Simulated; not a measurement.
# Run report: Al$_{2}$Cu, band-structure calculation

- system: Al$_{2}$Cu (6 atoms in the cell)
- method: DFT PBE, scalar-relativistic, plane waves, PAW, no spin polarisation

The structure was made by a generator, so it may or may not be a known phase. Figures and captions count atoms from 1; the log counts them from 0 in places.

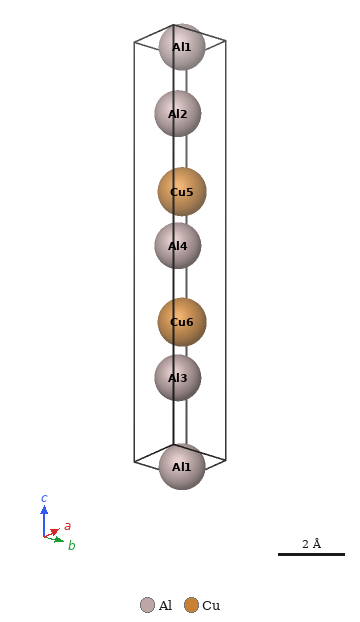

Figure 1. The input geometry (spheres-only view of the cell of the calculation, seen at an oblique angle; atoms are numbered from 1 in the order of the input).

**Key numbers**

```json
{"quantity": "outcome", "value": "converged"}
{"quantity": "space group (tolerance 0.01 Å)", "value": "P-6m2 (187)"}
{"quantity": "electrons treated", "value": "50"}
{"quantity": "free energy", "value": "−15400.6947 eV"}
{"quantity": "Fermi energy", "value": "10.572 eV"}
{"quantity": "gap on the k-point mesh", "value": "none (metallic)"}
{"quantity": "pressure", "value": "0.00 GPa"}
{"quantity": "largest force (length of the vector)", "value": "0.007 eV/Å"}
{"quantity": "hardware", "value": "1 thread of Intel Xeon (Sapphire Rapids), 32 GiB of memory available, shared host"}
{"quantity": "wall time", "value": "90 s"}
{"quantity": "peak memory", "value": "0.69 GiB"}
```

**Input**
```yaml
crystal:
  lattice:
    - [2.7951691068, 0.0, 0.0]
    - [-1.3975845534, 2.4206874544, 0.0]
    - [0.0, 0.0, 13.0496440699]
  atoms:
    - { symbol: Al, position: [0.3333333333, 0.6666666667, 0.0] }
    - { symbol: Al, position: [0.6666666667, 0.3333333333, 0.8147635269] }
    - { symbol: Al, position: [0.6666666667, 0.3333333333, 0.1852364731] }
    - { symbol: Al, position: [0.6666666667, 0.3333333333, 0.5] }
    - { symbol: Cu, position: [0.3333333333, 0.6666666667, 0.6554556434] }
    - { symbol: Cu, position: [0.3333333333, 0.6666666667, 0.3445443566] }
basis:
  ecutwfc: 420
kpoints:
  mp_grid: { grid: [18, 18, 4] }
  band_path:
    path:
      - [[0.0, 0.0, 0.0], [0.5, 0.0, 0.0], [0.33333333, 0.33333333, 0.0], [0.0, 0.0, 0.0], [0.0, 0.0, 0.5], [0.5, 0.0, 0.5], [0.33333333, 0.33333333, 0.5], [0.0, 0.0, 0.5]]
      - [[0.5, 0.0, 0.5], [0.5, 0.0, 0.0]]
      - [[0.33333333, 0.33333333, 0.5], [0.33333333, 0.33333333, 0.0]]
    npoints: 14
hamiltonian:
  xc: pbe
scf:
  occupations: { method: gaussian, width: 0.1 }
  n_extra_bands: 15
output:
  forces: true
  stress: true
  eigenvalues: true
  populations: true
  dos: { projected: true, de: 0.02, nscf_kmesh: { grid: [22, 22, 5] } }
  bader: true
  write_density: true
  write_potential: true
  elf: true
  volumetric_format: npy
```

Run as:
```bash
dft run input.yaml --threads 1 --pin off --max-ram 2560MiB --backend cpu --events-out ev --progress --plain --runs-dir out
```

**The program's output**
```
scf.n_extra_bands = 15 over 25 filled bands (N_el = 50.0): the run solves 40 bands
Engine: dft, x86_64-unknown-linux-gnu
Pseudopotentials: kind: paw
Pseudopotential: Al, paw, valence charge 3, recommended cutoff 420 eV (normal), Al.paw
Pseudopotential: Cu, paw, valence charge 19, recommended cutoff 420 eV (normal), Cu.paw
Functional definition: PBE
  parameter kappa = 0.804
  parameter beta = 0.06672455060314922
  exchange = pbe_x(kappa = kappa, mu = beta*pi^2/3)
  correlation = pbe_c(beta = beta)
Crystal: 6 atoms, lattice volume = 88.297 Å³
Basis set: ecut = 420 eV, 1735 PW (Γ), exchange–correlation on 40×40×180 points (8 copies of the dense FFT grid, shifted against one another)
Bands: 40, of which v1, the nominal top of the filled ones, is band 25 counted from 1 (24 counted from 0)
Symmetry: 12 space group operations
Space group: P-6m2 (ITA 187), of the structure as read, at distance tolerance 4.5e-5 Å
k-points: 111 of 1296 (time reversal used)
Non-local potential: Al, projectors of the file, l = 0: 2, l = 1: 2, l = 2: 1
Non-local potential: Cu, projectors of the file, l = 0: 3, l = 1: 2, l = 2: 3, l = 3: 1
PAW form: soft (Blöchl's): semilocal exchange-correlation on the pseudo side does not see the compensation charge
PAW one-centre angular grid: Al, 110 points (default); XC on 64 Gauss nodes
PAW one-centre angular grid: Cu, 590 points (default); XC on 64 Gauss nodes
Initial density: superposition of atomic densities (neutral atoms: chi_scale 0, normalization atom), corrected by the library's trained network
Initial wavefunctions: pseudopotential atomic-orbital guess
Functional: x = pbe(κ = 0.804, μ = 0.2195149727645171), c = pbe(β = 0.06672455060314922)
SCF iter   1: F=—  HF=-15400.695002 eV  |F-HF|=—  |Δ(HF+E_count)|=         —  Δρ=2.02e-3  dr2=3.84e-3  ethr=1.77e-3  ⟨swp⟩=6.7  Hψ=21559  notcnv=0  defer=311
preconditioner: auto → Kerker (q_TF=auto, 2.482 Å⁻¹)  [metal: Δε(μ)=0.010 eV  Ē_g=10.087 eV  σ=0.100 eV  W_gap=0.06  n_scr=10 (ndim 8)  ℏωp=23.0 eV  f_vac=0.000  D(μ)=1.95/eV (n_scr^D=8)]
SCF iter   2: F=—  HF=-15400.695022 eV  |F-HF|=—  |Δ(HF+E_count)|=   1.99e-5  Δρ=1.30e-3  dr2=2.23e-3  ethr=7.69e-6  ⟨swp⟩=1.7  Hψ=5789  notcnv=0  defer=353
SCF iter   3: F=—  HF=-15400.694855 eV  |F-HF|=—  |Δ(HF+E_count)|=   1.67e-4  Δρ=6.49e-4  dr2=5.28e-4  ethr=4.47e-6  ⟨swp⟩=1.5  Hψ=4220  notcnv=0  defer=353
SCF iter   4: F=—  HF=-15400.694742 eV  |F-HF|=—  |Δ(HF+E_count)|=   1.14e-4  Δρ=7.95e-5  dr2=1.07e-5  ethr=1.06e-6  ⟨swp⟩=2.1  Hψ=5087  notcnv=0  defer=353
SCF iter   5: F=—  HF=-15400.694748 eV  |F-HF|=—  |Δ(HF+E_count)|=   6.74e-6  Δρ=3.77e-5  dr2=9.97e-7  ethr=2.15e-8  ⟨swp⟩=2.3  Hψ=5295  notcnv=0  defer=353
SCF iter   6: F=—  HF=-15400.694748 eV  |F-HF|=—  |Δ(HF+E_count)|=   8.10e-8  Δρ=1.38e-5  dr2=1.33e-7  ethr=1.99e-9  ⟨swp⟩=2.1  Hψ=4702  notcnv=0  defer=353
SCF iter   7: F=-15400.694748 eV  HF=-15400.694748 eV  |F-HF|=1.48e-9  |Δ(HF+E_count)|=   1.84e-8  Δρ=2.11e-6  dr2=3.64e-9  ethr=2.00e-10  ⟨swp⟩=13.1  Hψ=27865  notcnv=0
SCF 1 converged in 7 iterations: F = -15400.694748 eV  dr2 = 3.64e-9
  greatest PAW one-centre occupation: 1.000 electrons in one spin orbital (limit 2), on the Cu atom at site 5 (counted from 0), in its partial waves of l = 0
NSCF: frozen V_eff on 129 k-points
NSCF: frozen V_eff on 156 k-points
SCF converged after 7 iterations
Free energy (F): -15400.694748 eV
Harris-Foulkes:  -15400.694748 eV  (|F-HF|=1.48e-9)
Internal energy: -15400.684922 eV  (E = F + TS)
E sigma→0 (E₀):  -15400.689835 eV
Entropy (-TS):   -0.009826 eV (-1.638 meV/atom)
Fermi energy:    10.572163 eV
--- Per-component energies (eV) ---
  E_band       = -907.308837
  E_kinetic    = 691.703276
  E_local      = -17563.217972  (includes V_loc(G=0)·N_el)
  E_nonlocal   = 819.378838
  E_hartree    = 8204.812841
  E_xc         = -338.655920
  E_vxc        = -347.749490  (∫ρ·V_xc dr)
  E_paw        = -5194.427754  (= ΣΔE_a)
  E_vpaw       = -917.051055  (= ΣTr[D̂ρ^β])
  E_aug_tail   = 0.000600  (compensation charges beyond the density's cutoff)
  E_ewald      = -2020.278832
  E_smearing   = -0.009826  (= −TS)
  E_closure    = -0.000000  (closes the sum)
  Σ components = -15400.694748   (vs F -15400.694748, Δ=0.00e0)
--- Forces (eV/Å), atoms counted from 1 ---
  atom   1  Al    -0.00000000    -0.00000000     0.00000000
  atom   2  Al    -0.00000000    -0.00000000     0.00065543
  atom   3  Al    -0.00000000    -0.00000000    -0.00065543
  atom   4  Al    -0.00000000    -0.00000000     0.00000000
  atom   5  Cu     0.00000000     0.00000000     0.00664730
  atom   6  Cu     0.00000000     0.00000000    -0.00664730
  max |Σ_I F_I| component: 2.20e-16 eV/Å
--- Stress (GPa, compression-positive) ---
        0.002163       0.000000       0.000000
        0.000000       0.002163       0.000000
        0.000000       0.000000       0.002527
  P = ⅓ Tr σ = 0.0023 GPa (0.023 kbar)
--- Band table (eV; the first three rows and the last of 111) ---
  k-point 0: bands = ["-102.7066", "-102.7065", "-60.1814", "-60.1813", "-60.0048", "-60.0048", "-60.0048", "-60.0048", "-0.4380", "0.2992", "0.5702", "2.8293", "3.5125", "5.8251", "6.5629", "7.1561", "7.1561", "7.1587", "7.1587", "7.2102", "7.4672", "7.4672", "7.4852", "7.4852", "8.8652", "13.7141", "14.0765", "19.9127", "21.8558", "22.3978", "22.3978", "22.5982", "22.5982", "23.1483", "23.1483", "23.1634", "23.1634", "23.9054", "23.9054", "24.0572"]
  k-point 1: bands = ["-102.7066", "-102.7065", "-60.1814", "-60.1813", "-60.0048", "-60.0048", "-60.0048", "-60.0048", "-0.3891", "0.0563", "0.8828", "2.3816", "4.0642", "5.5722", "6.5592", "6.9939", "7.1561", "7.1561", "7.1587", "7.1587", "7.4672", "7.4672", "7.4852", "7.4852", "9.3758", "12.4937", "15.4330", "18.8851", "22.4366", "22.4366", "22.6029", "22.6029", "22.8746", "22.8746", "22.8770", "23.4314", "23.4314", "23.8961", "23.8961", "24.0917"]
  k-point 2: bands = ["-102.7066", "-102.7066", "-60.1814", "-60.1813", "-60.0048", "-60.0048", "-60.0048", "-60.0048", "-0.2940", "-0.1354", "1.1609", "2.0212", "4.7917", "4.9731", "6.5548", "6.8667", "7.1561", "7.1561", "7.1587", "7.1587", "7.4672", "7.4672", "7.4852", "7.4852", "9.9627", "11.7106", "16.6210", "17.7002", "22.4939", "22.4939", "22.6315", "22.6315", "22.7039", "22.7039", "23.5535", "23.5535", "23.8903", "23.8903", "24.1352", "24.1352"]
  k-point 110: bands = ["-102.7039", "-102.7039", "-60.1779", "-60.1779", "-60.0241", "-60.0241", "-60.0239", "-60.0239", "6.1540", "6.1595", "6.2115", "6.4158", "6.4517", "6.5137", "6.6145", "6.6945", "6.6977", "6.9190", "7.9876", "8.2340", "8.2749", "8.5504", "9.1144", "9.3391", "9.8355", "10.1681", "10.9435", "11.0520", "11.1185", "11.3877", "13.4680", "13.8255", "14.0018", "14.0664", "14.4156", "14.5984", "18.1332", "18.4532", "18.8295", "19.4201"]
--- Löwdin populations: 6 sites ---
  site symbol       q [e]
     0     Al      2.9427
     1     Al      3.1993
     2     Al      3.1993
     3     Al      3.4831
     4     Cu     18.3873
     5     Cu     18.3873
  spilling = 0.008022 (of n_electrons = 50.000000)
--- Bader charges: 6 sites ---
  site symbol  charge [e]  shift [e]
     0     Al      0.0684     0.0000
     1     Al      0.3099     0.0001
     2     Al      0.3100     0.0001
     3     Al      0.8217     0.0002
     4     Cu     -0.7550     0.0001
     5     Cu     -0.7550     0.0001
  estimated error of the sums over rays = 3.4e-4 e
```

**File bader_charges.tsv**
```
# site	symbol	x_ang	y_ang	z_ang	partial_charge_e	electrons	volume_ang3	relative_density_drop	shared_charge_e	partial_wave_shift_e
# quadrature_error_electrons = 3.4e-4
0	Al	0.0000	1.6138	0.0000	0.06837	12.93163	15.98	-	0.06837	0.00000
1	Al	1.3976	0.8069	10.6324	0.30994	12.69006	14.38	-	0.30994	0.00005
2	Al	1.3976	0.8069	2.4173	0.30996	12.69004	14.38	-	0.30996	0.00005
3	Al	1.3976	0.8069	6.5248	0.82167	12.17833	11.21	-	0.82167	0.00022
4	Cu	0.0000	1.6138	8.5535	-0.75497	29.75497	16.17	-	-0.75497	0.00006
5	Cu	0.0000	1.6138	4.4962	-0.75497	29.75497	16.17	-	-0.75497	0.00006
```

**File populations.tsv**
```
# site	symbol	l	j	q
# orbitals = lowdin
# n_electrons = 50.000000
# spilling = 0.008022
0	Al	0_3S	-	0.963146
0	Al	1_3P	-	1.979516
1	Al	0_3S	-	0.948517
1	Al	1_3P	-	2.250748
2	Al	0_3S	-	0.948517
2	Al	1_3P	-	2.250748
3	Al	0_3S	-	0.986223
3	Al	1_3P	-	2.496850
4	Cu	0_3S	-	1.989092
4	Cu	0_4S	-	0.665426
4	Cu	1_3P	-	5.996736
4	Cu	2_3D	-	9.736065
5	Cu	0_3S	-	1.989092
5	Cu	0_4S	-	0.665426
5	Cu	1_3P	-	5.996736
5	Cu	2_3D	-	9.736065
```

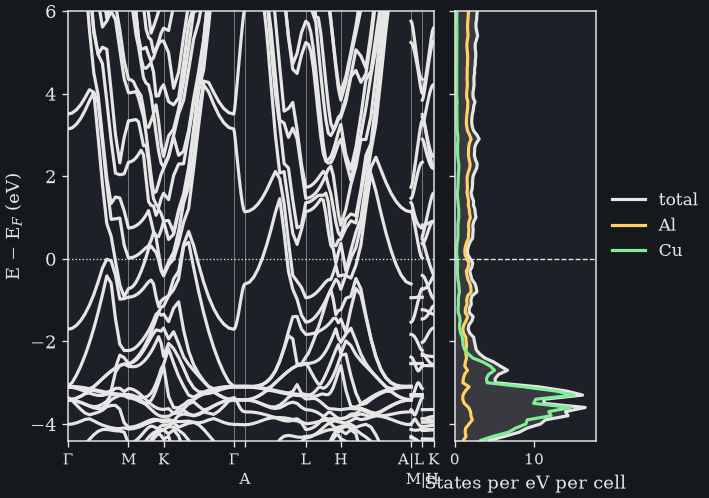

Figure 2. Band structure along Γ–M–K–Γ–A–L–H–A|L–M|H–K and density of states (projected on Löwdin-orthogonalised atomic shells), with energies from the Fermi level. Bands cross the Fermi level: a metal at this level of theory.

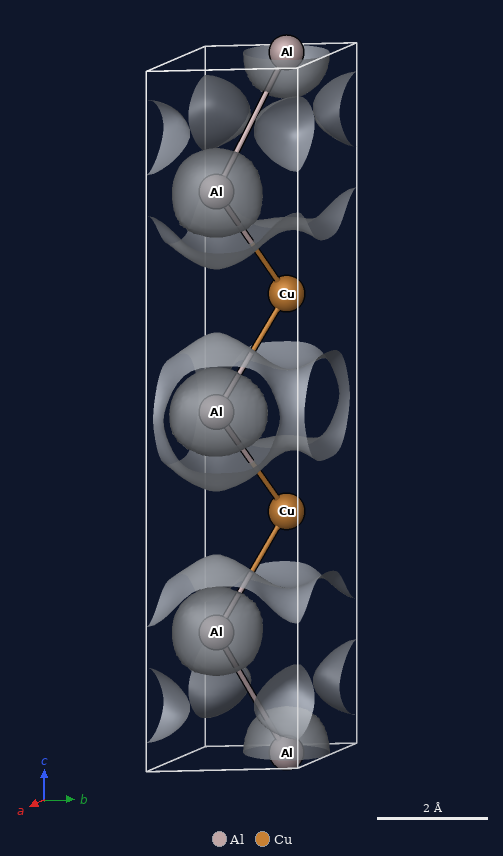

Figure 3. Isosurface of the electron localisation function at 0.45 (grey), seen slightly off an axis. Only the valence region is drawn (cores and ρ < 0.01 e/Å³ removed). Sticks mark near contacts. The outline is the cell set on symmetry axes. Profiles from the grid: Al–Cu (2.59 Å): the ELF is about 0.45 at the midpoint (no localised pair between them). Al–Al (2.80 Å): the ELF peaks at about 0.65 between the atoms. In a PAW calculation such maps are meaningful between the atoms, not at the nuclei.

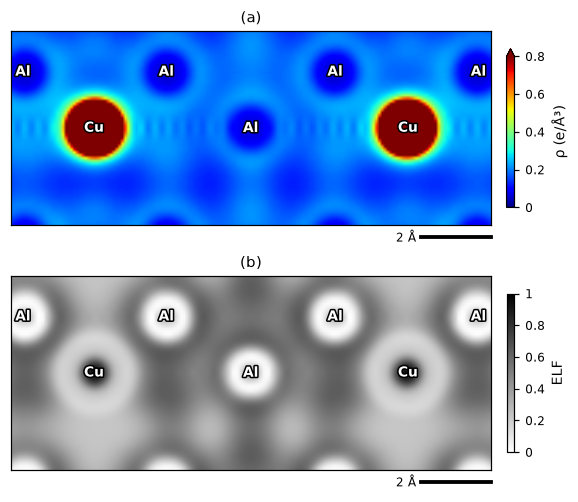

Figure 4. (a) valence charge density (pseudo); (b) ELF on the (110) plane of the conventional cell. The section cuts through Al and Cu sites. Al–Cu (2.59 Å): the density is about 0.26 e/Å³ at the midpoint; the ELF is about 0.45 at the midpoint; no localised pair between them. Al–Al (2.91 Å): ρ at the midpoint is about 0.19 e/Å³; the ELF is about 0.55 at the midpoint (no localised pair between them). Away from the nuclei the density in this plane falls to 0.12 e/Å³ at its lowest. The strong features right at Cu lie inside the PAW spheres (semicore, d or f shells) and say nothing about bonding.

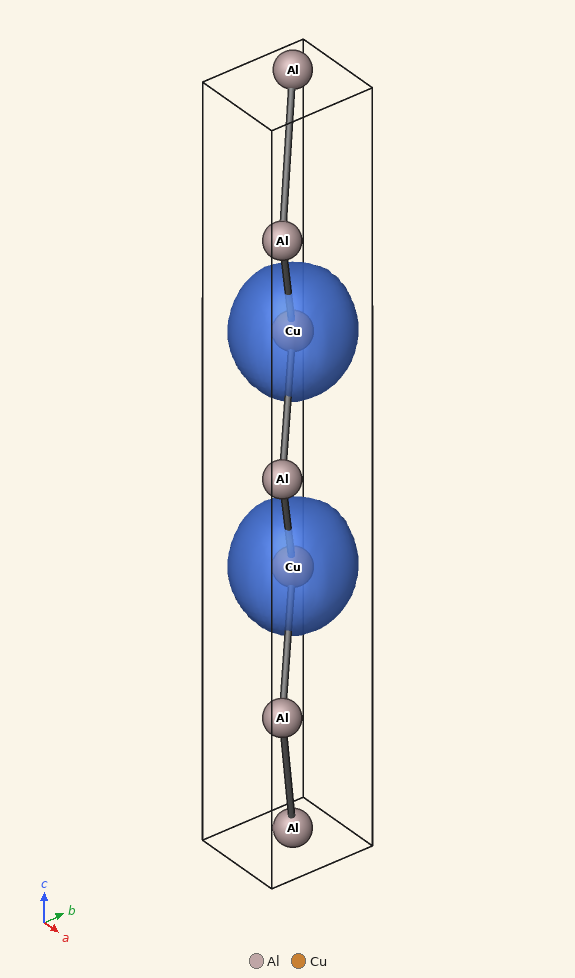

Figure 5. Isosurface of the valence electron density at 0.3 e/Å³ (blue), seen slightly off an axis. Sticks mark near contacts. The outline is the cell set on symmetry axes. At this value the density breaks into separate islands; it holds about 70 % of the electrons treated as valence (semicore included). It is pinched off along the Al–Cu (2.59 Å), Al–Al (2.80 Å), Cu–Cu (2.80 Å) and Al–Al (2.91 Å) contacts. On the grid the lowest density along these lines, outside the cores, is 0.24 e/Å³ (Al–Cu, 2.59 Å), 0.22 e/Å³ (Al–Al, 2.80 Å), 0.2 e/Å³ (Cu–Cu, 2.80 Å) and 0.19 e/Å³ (Al–Al, 2.91 Å).
